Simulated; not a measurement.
ZnO

Input file:

```
crystal:
  lattice:
    - [2.59330443, 0.0, 0.0]
    - [-1.296652215, 2.2458675161, 0.0]
    - [0.0, 0.0, 4.2270862209]
  atoms:
    - { symbol: Zn, position: [0.0, 0.0, 0.0] }
    - { symbol: Zn, position: [0.0, 0.0, 0.5] }
    - { symbol: O, position: [0.3333333333, 0.6666666667, 0.25] }
    - { symbol: O, position: [0.6666666667, 0.3333333333, 0.75] }
kpoints:
  mp_grid: { grid: [9, 9, 6] }
hamiltonian:
  xc: pbesol
scf:
  occupations: { method: fermi_dirac, width: 0.03 }
relax:
  f_tol: 0.01
  cell: {}
  max_steps: 120
output:
  write_density: true
  write_potential: true
  elf: true
  volumetric_format: npy
```

Launched as:

```sh
dft run input.yaml --threads 2 --pin off --max-ram 2211MiB --backend cpu --events-out ev --progress --plain --runs-dir out
```

Below, planes, directions and counts refer to the conventional cell (a = 2.98 Å, b = 2.98 Å, c = 5.12 Å, α = 90.00°, β = 90.00°, γ = 120.00°).

The fields are those of the run's last geometry, not of the input's.

Space group P6₃/mmc; started from the NiAs prototype, which need not be the ambient phase.

Theory: DFT, PBEsol, plane waves, PAW.

Core electrons are frozen (PAW), and the valence fields are smoothed inside the atomic spheres.

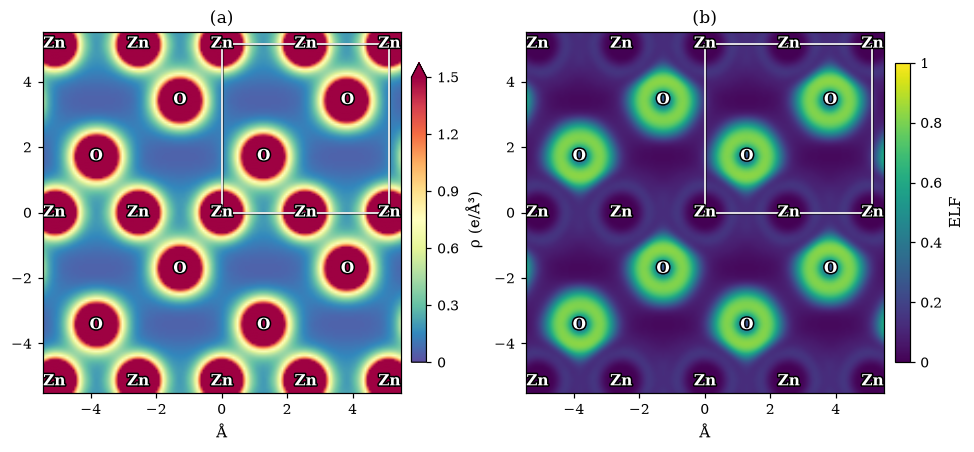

Figure 1. (a) valence electron density; (b) electron localisation function on the (110) plane of the conventional cell.

### Read the bonding off the picture.

The section cuts through Zn and O sites. Zn–O (2.14 Å): the density is about 0.42 e/Å³ at the midpoint; the ELF peaks at about 0.80 in the valence shell of O, 0.6 Å from its nucleus, and is about 0.20 at the midpoint; no localised pair shows between them. Between the atoms the lowest density in this plane is 0.05 e/Å³.

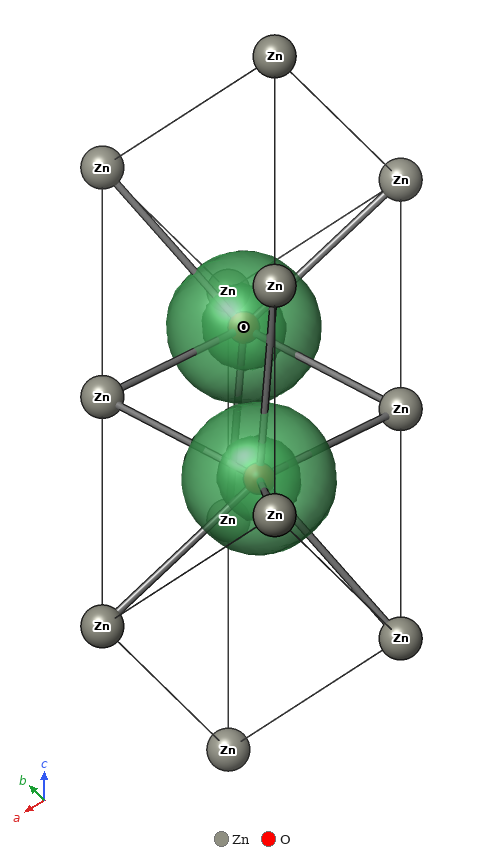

Figure 2. Isosurface of the ELF at 0.75 (green), seen at an oblique angle. Core shells and regions of very low density are left out. Sticks mark near contacts.

### Identify the bonds, lone pairs and shells in this picture.

The surface consists of two regions wrapped around O (the valence shell of each), counted in one cell of 4 atoms. Any copies at cell faces, edges or corners count once.

### Does the calculation make it a metal, or give it a gap?

It is gapped, with a Kohn–Sham gap of 0.68 eV on the k-point mesh (the band edges may lie off the mesh, which would make the gap smaller).

Run time: the PBEsol relaxation behind this (4 atoms in its input) took 13 s on 2 threads of Arm Neoverse V2, with a peak memory of 0.35 GiB. The host was shared, so the time is rough. The program was a development build.
